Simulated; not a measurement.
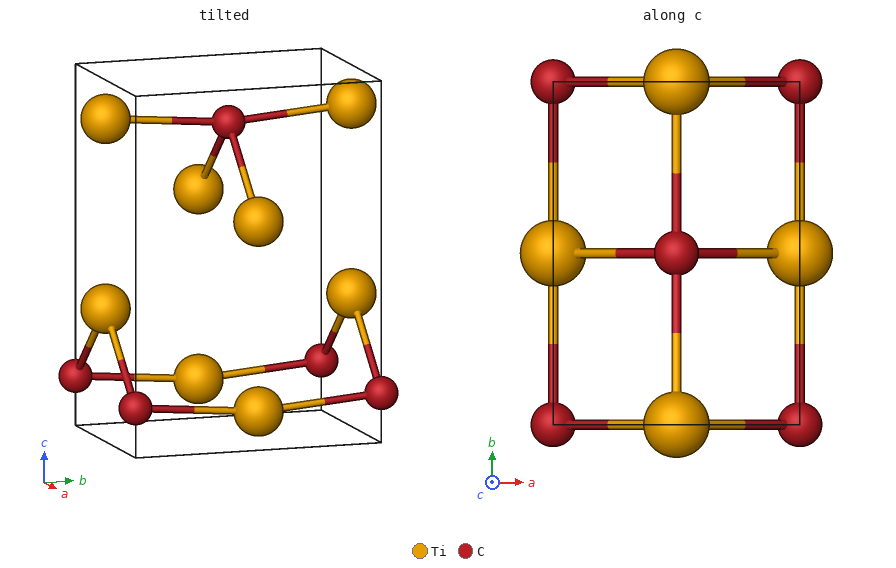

The figure gives a ball-and-stick picture of the atoms, viewed slightly off an axis and along the c axis. The box is the conventional unit cell; atoms on or close to its faces, edges and corners are drawn wherever they repeat.

Ti$_{2}$C, space group Pmmn (No. 59), a = 3.076 Å, b = 4.275 Å, c = 6.059 Å, α = 90.00°, β = 90.00°, γ = 90.00°. Its origin is a structure type filled with these elements by a generator (whether the compound takes this form wasn't checked). Earlier steps of the study may have refined or changed the cell and positions. A calculation with the program used it as input.

This one geometry was computed with an electronic-structure code (DFT, plane waves, PAW) at three levels of theory: r2SCAN, LDA and PBE.

Question: Which level gives the highest pressure at this volume, and what does that say about its equilibrium volume?

Answer: Highest: PBE (0.0 GPa), which points to the largest equilibrium volume. Lowest, with the smallest volume: LDA (-9.7 GPa). Levels within 0.5 GPa of each other can't be told apart.

Question: How does the band gap change with the level of theory?

Answer: All levels give a metal.

Question: Collect the results in a table.

Answer:
| level | cutoff (eV) | k-mesh of the run's cell | gap (eV) | pressure (GPa) |
| --- | --- | --- | --- | --- |
| r2SCAN | 500 | 12×10×6 | metal | -1.1 |
| LDA | 420 | 12×10×6 | metal | -9.7 |
| PBE | 420 | 12×10×6 | metal | 0.0 |

Gaps are taken on the k-mesh or band path of each run.

Wall time of the runs with 6 atoms in the input: PBE single point, 31 s; LDA single point, 32 s; r2SCAN single point, 46 s. They ran on 4 threads of Arm Neoverse V2. Launch command: `dft run input.yaml --threads 4 --pin off --max-ram 8192MiB --backend cpu --events-out ev --progress --plain --runs-dir out`. Each time covers all that its run computed. The hosts were shared, and the program was a development build.
